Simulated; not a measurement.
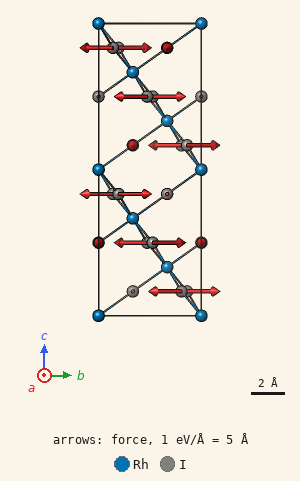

Starting geometry of crystalline RhI3 (built on the ReO3-167 type type) with the computed forces as red arrows. The picture is a ball-and-stick view of the conventional cell (3 times the calculation's cell), seen along the a axis. Lengths and directions refer to the drawn axes.

The calculation used DFT, PBEsol, plane waves, PAW. Settings: plane-wave cutoff 420 eV; k-point mesh 4 × 4 × 4; occupations fermi dirac; smearing width 0.03 eV; no spin polarisation; cell and atoms relaxed; force threshold 0.01 eV/Å; at most 120 steps.

> Is this structure relaxed? If not, where do the atoms go?

It isn't relaxed: the largest force vector, on I atoms, is 0.48 eV/Å. The atoms end up moving mostly along the starting forces (cosine between the two patterns 1.00). The largest moves relative to the cell, 0.94 Å, are those of I atoms. Rh stays in place. The volume changes by −17.6 %, with a = b 7.309 → 6.571 Å (−10.1 %), c 17.984 → 18.328 Å (+1.9 %). Near-neighbour distances that change, for instance: I–Rh 2.596 → 2.678 Å. Bond angles that change, for instance: Rh–I–Rh 171.3° → 130.9°. The space group stays R-3c (No. 167). After 8 accepted moves (9 points after the start) the energy has fallen by 2.998 eV per cell of the calculation. The largest force component goes from 0.48 to 0.0013 eV/Å. The pressure goes from 4.85 to −0.02 GPa. The SCF was repeated once at an unchanged geometry on a basis and grid sized afresh for the cell, which shifted the energy by 8.3 meV per cell of the calculation at most. Cost: 47 s on 4 threads of Intel(R) Xeon(R) Platinum 8259CL CPU @ 2.50GHz (Skylake/Cascade Lake) (shared host), peak memory 1 GiB.
